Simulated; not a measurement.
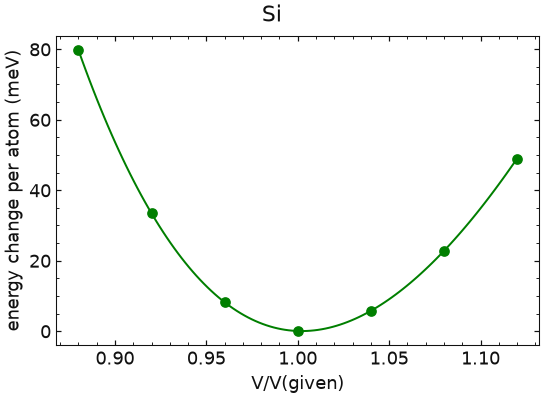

The plot gives the computed energy change per atom against V/V(given) for Si, space group Im-3m (No. 229).

Cell as given: a = 2.668 Å, b = 2.668 Å, c = 2.668 Å, α = 109.47°, β = 109.47°, γ = 109.47°; 1 atom.

How it was computed, with an electronic-structure code: plane-wave DFT, scalar-relativistic PAW made under PBE with cores redone for the functional, no dispersion; the given relaxed cell is scaled uniformly, energy at zero smearing counts from the unscaled cell, pressure at the given Fermi-Dirac smearing is positive in compression. Level: PBE, no spin polarisation.

- wave cutoff: 420 eV
- smearing width: 0.1 eV
- k mesh: 16×16×16

V(given) is 14.61 Å³/atom.

This calculation gives: equilibrium volume 14.64 Å³/atom and bulk modulus 93.9 GPa.

Now the level changes from PBE to r2SCAN, each curve being scaled from that level's own relaxed cell. The second calculation uses wave cutoff 500 eV. How do these quantities change?

The equilibrium volume falls from 14.64 to 14.14 Å³/atom (−3.4 %) and the bulk modulus hardly changes (93.9 and 93.8 GPa).

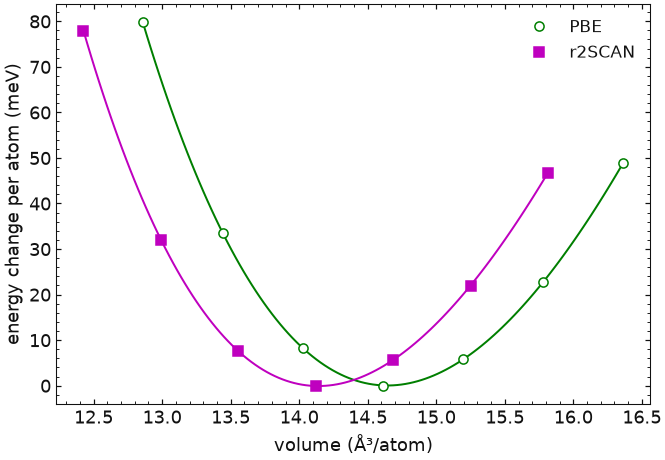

The two results together.

V0 and the bulk modulus come from third-order Birch–Murnaghan fits.

Wall-clock times: PBE equation of state (7 runs), 1.1 to 2.5 s each; r2SCAN equation of state (7 runs), 2.3 to 5.5 s each. They ran on one thread of Intel Xeon Platinum 8259CL (Skylake/Cascade Lake). This isn't a like-for-like benchmark. The hosts were shared with other jobs. The program was a development build.
